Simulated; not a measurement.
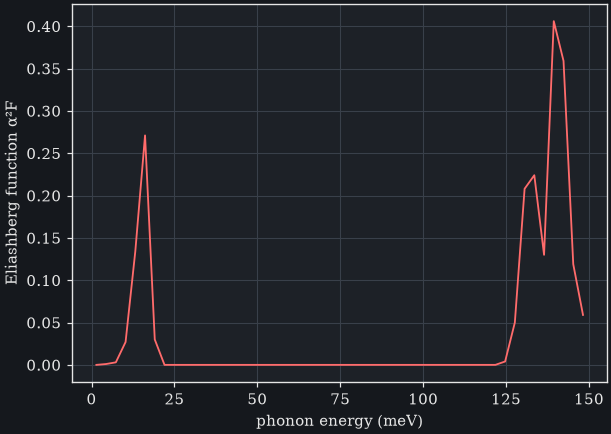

The figure shows the Eliashberg function α²F against phonon energy.

How it was computed, with an electronic-structure code: plane-wave density functional theory, PAW datasets, Methfessel-Paxton smearing 0.2 eV: Eliashberg function alpha2F from a displaced supercell, averaged over each step of the axis. Level: PBEsol, no spin polarisation.

For which of these solids was it computed?
A. YbZn, Pm-3m (No. 221), 21.5 Å³/atom
B. LuH₂, Fm-3m (No. 225), 10.2 Å³/atom
C. Li, Im-3m (No. 229), 20.3 Å³/atom

Answer. B, LuH₂: Eliashberg function α²F from 0.000 to 0.406. The others give: Li, Eliashberg function α²F from 0.000 to 0.372; YbZn, Eliashberg function α²F from 0.000 to 0.283.

For Li, limits of the calculation: not converged in the fine mesh; small supercell, couplings not converged in it; unstable phonons are left out of the sums.

For LuH₂, limits of the calculation: no spin-orbit coupling, which matters for these elements; small supercell, couplings not converged in it.

For YbZn, limits of the calculation: 4f levels without a Hubbard U lie too near the Fermi level; no spin-orbit coupling, which matters for these elements; not converged in the fine mesh; small supercell, couplings not converged in it.

Run times: 3 timed runs behind this (PBEsol phonon) needed 30 s to 2.4 min of wall time each, on 8 threads of various Arm Neoverse and Intel Xeon processors. Launch command: `dft run input.yaml --threads 8 --pin off --max-ram 15360MiB --backend cpu --events-out ev --progress --plain --runs-dir out`. The hosts were shared, so the times are rough. The program was a development build.
